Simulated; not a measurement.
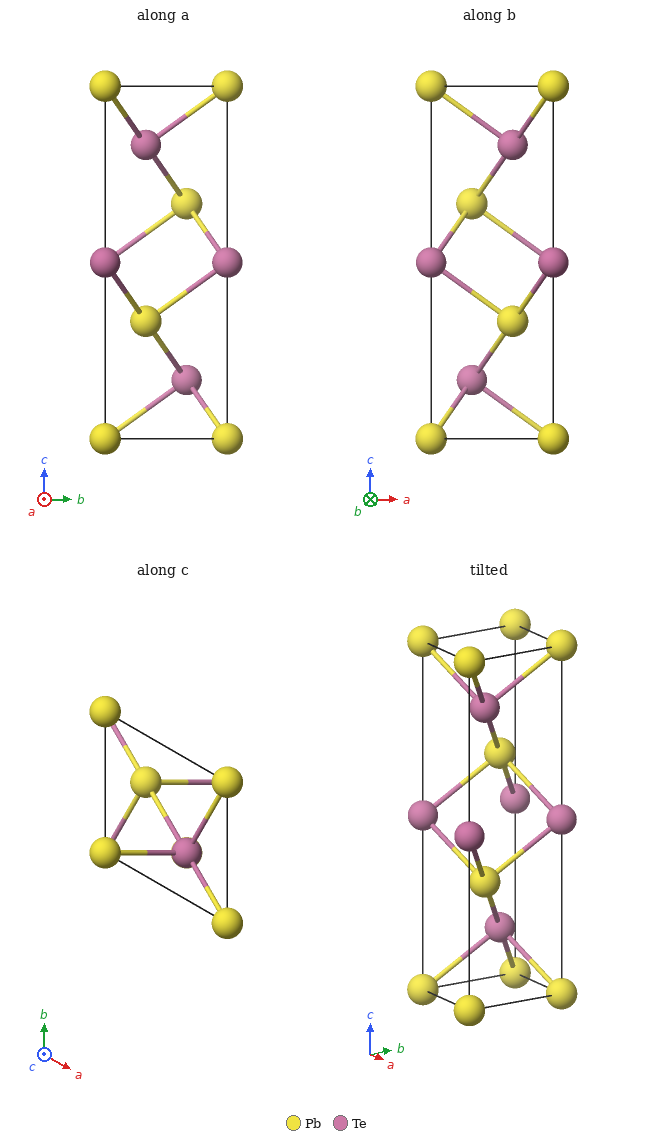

Ball-and-stick representation of a periodic structure, projected along the a axis, along the b axis, along the c axis and slightly off an axis. The conventional unit cell is outlined; an atom on or near a face, edge or corner is repeated at each equivalent position.

Lattice parameters: a = 4.5752 Å, b = 4.5752 Å, c = 11.4349 Å, α = 90.000°, β = 90.000°, γ = 120.000°.

Question: Give the atomic positions as a CIF with its space group and independent sites.

Answer:
```cif
data_structure
_symmetry_space_group_name_H-M 'R -3 m :H'
_symmetry_Int_Tables_number 166
_cell_length_a 4.5752
_cell_length_b 4.5752
_cell_length_c 11.4349
_cell_angle_alpha 90.000
_cell_angle_beta 90.000
_cell_angle_gamma 120.000
_cell_volume 207.29
loop_
_atom_site_label
_atom_site_type_symbol
_atom_site_symmetry_multiplicity
_atom_site_Wyckoff_symbol
_atom_site_fract_x
_atom_site_fract_y
_atom_site_fract_z
_atom_site_occupancy
Pb1 Pb 3 a 0.0000 0.0000 0.0000 1
Te1 Te 3 b 0.3333 0.6667 0.1667 1
```

The model was built from a structure type filled with these elements by a generator (whether the compound takes this form wasn't checked). The cell was then strained or its atoms displaced on purpose. It was run through an electronic-structure code as a DFT input.

The r2SCAN single point behind this (2 atoms in its input) took 4.8 s of wall time on 2 threads of AMD EPYC 7R13 (Zen 3), with a peak memory of 0.75 GiB. Launch command: `dft run input.yaml --threads 2 --pin off --max-ram 18432MiB --backend cpu --events-out ev --progress --plain --runs-dir out`. The host was shared, and the program was a development build.
